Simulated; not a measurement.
## Band-structure calculation, with input and output: BN

BN (2 atoms in the cell), computed with DFT, PBE, PAW with the program's default frozen-core files, scalar-relativistic, no spin polarisation.

Its volume is 0.55 times that of the source entry. It belongs to a series of runs on one base structure; here: volume scaled by 0.55, PAW files. Figures and captions count atoms from 1; the log counts them from 0 in places.

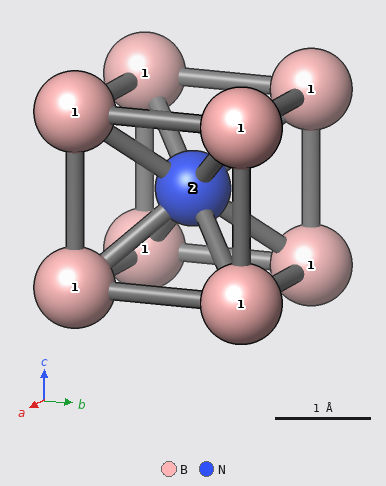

Fig. 1: The structure as given in the input (ball-and-stick view of the cell of the calculation, seen slightly off an axis; atoms are numbered from 1 in the order of the input). Near neighbours in the crystal (not all of them lie inside the picture): B has 6 B at 1.90 Å and 8 N at 1.65 Å; N has 8 B at 1.65 Å.

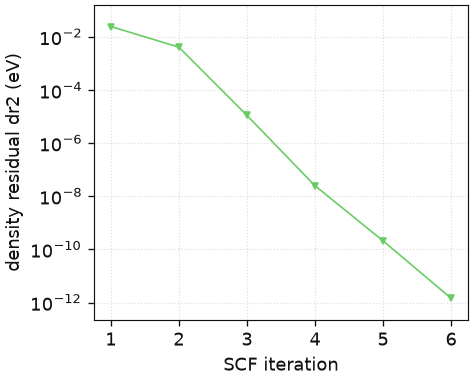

Fig. 2: Convergence of the self-consistent field: density residual dr2 against the SCF iteration. The residual falls at every step.

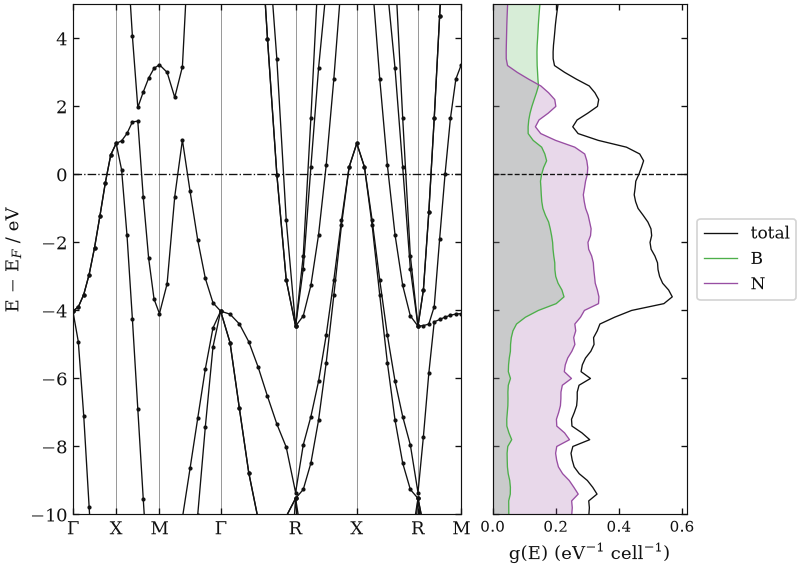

Fig. 3: Band structure along Γ–X–M–Γ–R–X–R–M and density of states (projected on Löwdin-orthogonalised atomic shells), with energies from the Fermi level. Bands cross the Fermi level: a metal at this level of theory.

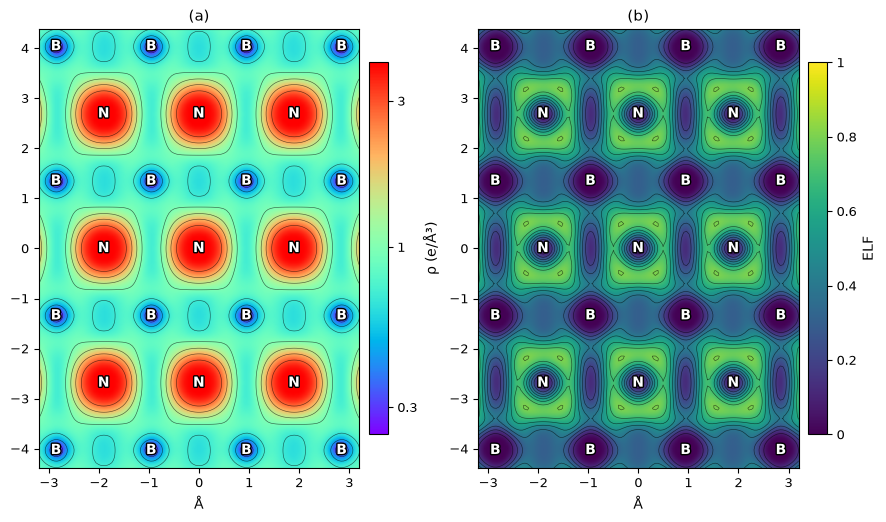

Fig. 4: (a) valence pseudo-density; (b) electron localisation function on the (101) plane of the conventional cell. B–N (1.65 Å): ρ is about 1.1 e/Å³ halfway; the ELF peaks at about 0.80 between the atoms (a polar covalent bond). B–B (1.90 Å): the density is about 0.63 e/Å³ at the midpoint; the ELF is about 0.30 at the midpoint. Away from the nuclei the density in this plane falls to 0.63 e/Å³ at its lowest. In a PAW calculation such maps are meaningful between the atoms, not at the nuclei.

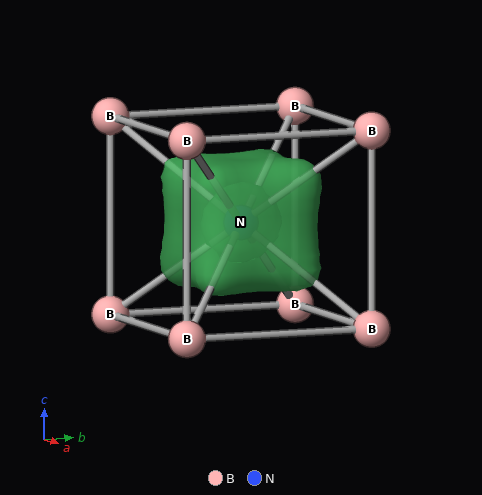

Fig. 5: Isosurface of the electron localisation function at 0.6 (green), seen slightly off an axis. Core shells and regions of very low density are left out. Sticks mark near contacts. The outline is the cell set on symmetry axes. B–B (1.90 Å): the ELF is about 0.30 at the midpoint.

These pictures come from the run below.

**Input file**
```yaml
crystal:
  lattice:
    - [1.9011231338, 0.0, 0.0]
    - [0.0, 1.9011231338, 0.0]
    - [0.0, 0.0, 1.9011231338]
  atoms:
    - { symbol: B, position: [0.0, 0.0, 0.0] }
    - { symbol: "N", position: [0.5, 0.5, 0.5] }
kpoints:
  mp_grid: { grid: [14, 14, 14] }
  band_path:
    path:
      - [0.0, 0.0, 0.0]
      - [0.0, 0.5, 0.0]
      - [0.5, 0.5, 0.0]
      - [0.0, 0.0, 0.0]
      - [0.5, 0.5, 0.5]
      - [0.0, 0.5, 0.0]
      - [0.5, 0.5, 0.5]
      - [0.5, 0.5, 0.0]
    npoints: 8
scf:
  occupations: { method: fermi_dirac, width: 0.05 }
hamiltonian:
  xc: pbe
  pseudopotentials: { kind: paw }
output:
  forces: true
  stress: true
  eigenvalues: true
  populations: true
  dos: { projected: true, de: 0.2, e_range: [-14, 8] }
  write_density: true
  write_potential: true
  elf: true
  volumetric_format: npy
```

Launched with:
```bash
dft run input.yaml --threads 1 --pin off --max-ram 2048MiB --backend cpu --events-out ev --progress --plain --runs-dir out
```

**What the program printed**
```
Engine: dft, aarch64-unknown-linux-gnu
Pseudopotentials: kind: paw
Pseudopotential: B, paw, valence charge 3, recommended cutoff 420 eV (normal), B.paw
Pseudopotential: N, paw, valence charge 5, recommended cutoff 420 eV (normal), N.paw
Functional definition: PBE
  parameter kappa = 0.804
  parameter beta = 0.06672455060314922
  exchange = pbe_x(kappa = kappa, mu = beta*pi^2/3)
  correlation = pbe_c(beta = beta)
Crystal: 2 atoms, lattice volume = 6.871 Å³
Basis set: ecut = 420 eV, 147 PW (Γ), exchange–correlation on 30×30×30 points (8 copies of the dense FFT grid, shifted against one another)
Bands: 8, of which v1, the nominal top of the filled ones, is band 4 counted from 1 (3 counted from 0)
Symmetry: 48 space group operations
Space group: Pm-3m (ITA 221), of the structure as read, at distance tolerance 1.9e-5 Å
k-points: 120 of 2744
Non-local potential: B, projectors of the file, l = 0: 2, l = 1: 2, l = 2: 1
Non-local potential: N, projectors of the file, l = 0: 2, l = 1: 2, l = 2: 1
PAW form: soft (Blöchl's): semilocal exchange-correlation on the pseudo side does not see the compensation charge
PAW one-centre angular grid: B, 110 points (default); XC on 64 Gauss nodes
PAW one-centre angular grid: N, 110 points (default); XC on 64 Gauss nodes
Initial density: superposition of atomic densities (neutral atoms: chi_scale 0, normalization atom), corrected by the library's trained network
Initial wavefunctions: pseudopotential atomic-orbital guess
Functional: x = pbe(κ = 0.804, μ = 0.2195149727645171), c = pbe(β = 0.06672455060314922)
SCF iter   1: F=—  HF=-529.734802 eV  |F-HF|=—  |Δ(HF+E_count)|=         —  Δρ=2.60e-2  dr2=2.47e-2  ethr=1.77e-3  ⟨swp⟩=4.0  Hψ=6075  notcnv=0
preconditioner: auto → none  [metal: Δε(μ)=0.029 eV  Ē_g=22.529 eV  σ=0.050 eV  W_gap=0.14  n_scr=0 (ndim 8)  ℏωp=40.1 eV  f_vac=0.000  D(μ)=0.55/eV (n_scr^D=6)]
SCF iter   2: F=—  HF=-529.730253 eV  |F-HF|=—  |Δ(HF+E_count)|=   4.55e-3  Δρ=1.13e-2  dr2=4.14e-3  ethr=3.09e-4  ⟨swp⟩=1.9  Hψ=2262  notcnv=0  defer=1
SCF iter   3: F=—  HF=-529.729638 eV  |F-HF|=—  |Δ(HF+E_count)|=   6.15e-4  Δρ=9.10e-4  dr2=1.12e-5  ethr=5.18e-5  ⟨swp⟩=2.5  Hψ=1592  notcnv=0  defer=1
SCF iter   4: F=—  HF=-529.729593 eV  |F-HF|=—  |Δ(HF+E_count)|=   4.54e-5  Δρ=3.63e-5  dr2=2.52e-8  ethr=1.40e-7  ⟨swp⟩=2.1  Hψ=1203  notcnv=0  defer=1
iter 5 did not close the SCF: its close was put off for the readings that it lacked (scf_convergence_deferred on its scf_iter line)
SCF iter   5: F=-529.729593 eV  HF=-529.729593 eV  |F-HF|=5.85e-11  |Δ(HF+E_count)|=   4.89e-9  Δρ=3.32e-6  dr2=2.12e-10  ethr=3.15e-10  ⟨swp⟩=2.0  Hψ=1228  notcnv=0  defer=1
SCF iter   6: F=-529.729593 eV  HF=-529.729593 eV  |F-HF|=9.09e-13  |Δ(HF+E_count)|=  3.10e-11  Δρ=2.27e-7  dr2=1.46e-12  ethr=2.65e-12  ⟨swp⟩=4.0  Hψ=3799  notcnv=0
SCF 1 converged in 6 iterations: F = -529.729593 eV  dr2 = 1.46e-12
  greatest PAW one-centre occupation: 0.874 electrons in one spin orbital (limit 2), on the N atom at site 1 (counted from 0), in its partial waves of l = 0
NSCF: frozen V_eff on 57 k-points
SCF converged after 6 iterations
Free energy (F): -529.729593 eV
Harris-Foulkes:  -529.729593 eV  (|F-HF|=9.09e-13)
Internal energy: -529.725060 eV  (E = F + TS)
E sigma→0 (E₀):  -529.727327 eV
Entropy (-TS):   -0.004533 eV (-2.266 meV/atom)
Fermi energy:    25.707659 eV
--- Per-component energies (eV) ---
  E_band       = 108.309814
  E_kinetic    = 214.658190
  E_local      = -65.203645  (includes V_loc(G=0)·N_el)
  E_nonlocal   = 62.679266
  E_hartree    = 23.288144
  E_xc         = -101.397753
  E_vxc        = -126.879090  (∫ρ·V_xc dr)
  E_paw        = -207.299575  (= ΣΔE_a)
  E_vpaw       = -23.521274  (= ΣTr[D̂ρ^β])
  E_aug_tail   = 0.000088  (compensation charges beyond the density's cutoff)
  E_ewald      = -456.449776
  E_smearing   = -0.004533  (= −TS)
  E_closure    = 0.000000  (closes the sum)
  Σ components = -529.729593   (vs F -529.729593, Δ=0.00e0)
--- Forces (eV/Å), atoms counted from 1 ---
  atom   1  B     -0.00000000    -0.00000000     0.00000000
  atom   2  N      0.00000000     0.00000000     0.00000000
  max |Σ_I F_I| component: 2.20e-30 eV/Å
--- Stress (GPa, compression-positive) ---
      472.236223       0.000000       0.000000
       -0.000000     472.236223       0.000000
        0.000000       0.000000     472.236223
  P = ⅓ Tr σ = 472.2362 GPa (4722.362 kbar)
--- Band table (eV; the first three rows and the last of 120) ---
  k-point 0: bands = ["-5.3411", "21.6870", "21.6870", "21.6870", "37.7249", "38.2962", "38.2962", "44.7144"]
  k-point 1: bands = ["-5.1812", "20.5342", "21.8469", "21.8469", "37.7350", "38.5052", "39.5057", "44.3535"]
  k-point 2: bands = ["-4.7036", "17.8750", "22.3194", "22.3194", "37.6156", "39.1322", "41.6834", "43.3039"]
  k-point 119: bands = ["16.1818", "16.1818", "16.1818", "16.3537", "21.2462", "21.2462", "21.2462", "36.3681"]
--- Löwdin populations: 2 sites ---
  site symbol       q [e]
     0      B      2.7333
     1      N      5.2039
  spilling = 0.007851 (of n_electrons = 8.000000)
```

**File dos.tsv**
```
# E-E_F[eV]	g_bin_mean(E)[states/eV]	N(E)
# format = dft-dos/2
# fermi_ev = 25.707659
# fermi_mp_grid = 14 14 14
# fermi_mp_shift = 0 0 0
# tetrahedron_fermi_ev = 25.549210
# g_bin_mean(E): the states in a bin one row spacing wide, centred on E, divided by that spacing. States that the method places at a single energy (under output.dos.method: tetrahedron, those of a tetrahedron whose four corners have one energy) are counted whole in the row whose bin holds that energy (on the edge of two bins, in the lower row). The sum of g_bin_mean over a run of rows, times the row spacing, is the number of states from half a spacing under the first of them to half a spacing over the last (a plain sum, not the trapezoid rule).
-14.000000	2.720716e-1	3.326711e0
-13.800000	2.708856e-1	3.381329e0
-13.600000	2.638811e-1	3.434778e0
-13.400000	2.630387e-1	3.487154e0
-13.200000	2.659197e-1	3.540556e0
-13.000000	2.530152e-1	3.592202e0
-12.800000	2.507333e-1	3.642472e0
-12.600000	2.475375e-1	3.692479e0
-12.400000	2.381025e-1	3.741119e0
-12.200000	2.314716e-1	3.787961e0
-12.000000	2.294514e-1	3.833702e0
-11.800000	2.198145e-1	3.879295e0
-11.600000	2.123606e-1	3.922146e0
-11.400000	2.222222e-1	3.964906e0
-11.200000	2.231952e-1	4.010281e0
-11.000000	2.241584e-1	4.054639e0
-10.800000	2.319423e-1	4.100033e0
-10.600000	2.451714e-1	4.148095e0
-10.400000	2.545100e-1	4.197474e0
-10.200000	3.028788e-1	4.253546e0
-10.000000	3.044962e-1	4.314477e0
-9.800000	3.060599e-1	4.375624e0
-9.600000	3.040347e-1	4.436722e0
-9.400000	3.302713e-1	4.500174e0
-9.200000	3.166542e-1	4.565174e0
-9.000000	2.996540e-1	4.626847e0
-8.800000	2.737651e-1	4.684494e0
-8.600000	2.578804e-1	4.737074e0
-8.400000	2.516399e-1	4.787965e0
-8.200000	2.479157e-1	4.837863e0
-8.000000	2.537308e-1	4.887458e0
-7.800000	3.071269e-1	4.941681e0
-7.600000	2.825047e-1	5.005454e0
-7.400000	2.508440e-1	5.056437e0
-7.200000	2.495127e-1	5.106367e0
-7.000000	2.583431e-1	5.156840e0
-6.800000	2.657094e-1	5.209451e0
-6.600000	2.675505e-1	5.262917e0
-6.400000	2.675824e-1	5.316382e0
-6.200000	2.732903e-1	5.370073e0
-6.000000	3.094846e-1	5.429968e0
-5.800000	2.797285e-1	5.487609e0
-5.600000	2.837177e-1	5.543888e0
-5.400000	2.937420e-1	5.601306e0
-5.200000	3.106909e-1	5.662818e0
-5.000000	3.208479e-1	5.726253e0
-4.800000	3.193454e-1	5.789184e0
-4.600000	3.309960e-1	5.854231e0
-4.400000	3.394223e-1	5.920805e0
-4.200000	3.858368e-1	5.993501e0
-4.000000	4.399037e-1	6.074237e0
-3.800000	5.421368e-1	6.172684e0
-3.600000	5.686443e-1	6.285682e0
-3.400000	5.571466e-1	6.398912e0
-3.200000	5.381438e-1	6.508311e0
-3.000000	5.285017e-1	6.614882e0
-2.800000	5.235252e-1	6.719801e0
-2.600000	5.219573e-1	6.824548e0
-2.400000	5.136369e-1	6.928156e0
-2.200000	5.015880e-1	7.029742e0
-2.000000	4.982158e-1	7.129355e0
-1.800000	5.033916e-1	7.229524e0
-1.600000	5.011675e-1	7.330181e0
-1.400000	4.913657e-1	7.430069e0
-1.200000	4.762344e-1	7.526357e0
-1.000000	4.602915e-1	7.620051e0
-0.800000	4.524914e-1	7.711147e0
-0.600000	4.480772e-1	7.801126e0
-0.400000	4.510070e-1	7.891015e0
-0.200000	4.530853e-1	7.981161e0
0.000000	4.627862e-1	8.072670e0
0.200000	4.707806e-1	8.166279e0
0.400000	4.778676e-1	8.261386e0
0.600000	4.655345e-1	8.355926e0
0.800000	4.236134e-1	8.446329e0
1.000000	3.343137e-1	8.522531e0
1.200000	2.703809e-1	8.581698e0
1.400000	2.534417e-1	8.633053e0
1.600000	2.671074e-1	8.684515e0
1.800000	3.010436e-1	8.740971e0
2.000000	3.316335e-1	8.804851e0
2.200000	3.355614e-1	8.872140e0
2.400000	3.236252e-1	8.938195e0
2.600000	3.056363e-1	9.001524e0
2.800000	2.648976e-1	9.058890e0
3.000000	2.276617e-1	9.108061e0
3.200000	1.955639e-1	9.149771e0
3.400000	1.912840e-1	9.188112e0
3.600000	1.911523e-1	9.226355e0
3.800000	1.923787e-1	9.264648e0
4.000000	1.945789e-1	9.303349e0
4.200000	1.965674e-1	9.342468e0
4.400000	1.984309e-1	9.381963e0
4.600000	2.009025e-1	9.421881e0
4.800000	2.037062e-1	9.462338e0
5.000000	2.067169e-1	9.503372e0
5.200000	2.102308e-1	9.545052e0
5.400000	2.138219e-1	9.587469e0
5.600000	2.174823e-1	9.630577e0
5.800000	2.223471e-1	9.674543e0
6.000000	2.271158e-1	9.719466e0
6.200000	2.347444e-1	9.765613e0
6.400000	2.408917e-1	9.813246e0
6.600000	2.430247e-1	9.861700e0
6.800000	2.464754e-1	9.910586e0
7.000000	2.519008e-1	9.960395e0
7.200000	2.577338e-1	1.001136e1
7.400000	2.636511e-1	1.006349e1
7.600000	2.697093e-1	1.011682e1
7.800000	2.761612e-1	1.017140e1
8.000000	2.851908e-1	1.022735e1
```

**File v_z.tsv**
```
# z_ang	v_es[eV]	v_tot[eV]
# format = dft-planar-average/11
# xc	pbe
# density_cutoff_ev	1680
# datasets	B=:simpson_from_first_knot:soft	N=:simpson_from_first_knot:soft
# lattice	1.901123134	0.000000000	0.000000000
# lattice	0.000000000	1.901123134	0.000000000
# lattice	0.000000000	0.000000000	1.901123134
# sites	2
# site	5	0.000000000	0.000000000	0.000000000
# site	7	0.950561567	0.950561567	0.950561567
0.000000	1.553416e0	-1.325937e1
0.126742	2.351611e0	-1.250418e1
0.253483	4.042246e0	-1.118820e1
0.380225	5.338504e0	-1.054697e1
0.506966	5.599061e0	-1.086838e1
0.633708	4.663495e0	-1.221363e1
0.760449	2.979313e0	-1.408532e1
0.887191	1.671799e0	-1.546135e1
1.013932	1.671799e0	-1.546135e1
1.140674	2.979313e0	-1.408532e1
1.267415	4.663495e0	-1.221363e1
1.394157	5.599061e0	-1.086838e1
1.520899	5.338504e0	-1.054697e1
1.647640	4.042246e0	-1.118820e1
1.774382	2.351611e0	-1.250418e1
```

**Results in brief**

- outcome: converged
- space group (tolerance 0.01 Å): Pm-3m (221)
- electrons treated: 8
- free energy: −529.7296 eV
- Fermi energy: 25.708 eV
- pressure: 472.24 GPa
- electronic character: metal
- largest force (length of the vector): under 0.001 eV/Å
- hardware: 1 thread of Arm Neoverse V1, 24 GiB of memory available, shared host
- wall time: 1.3 s
- peak memory: 0.24 GiB

**Notes**

The cell is under a pressure of 472 GPa at this level, so it is not at its volume of zero pressure.
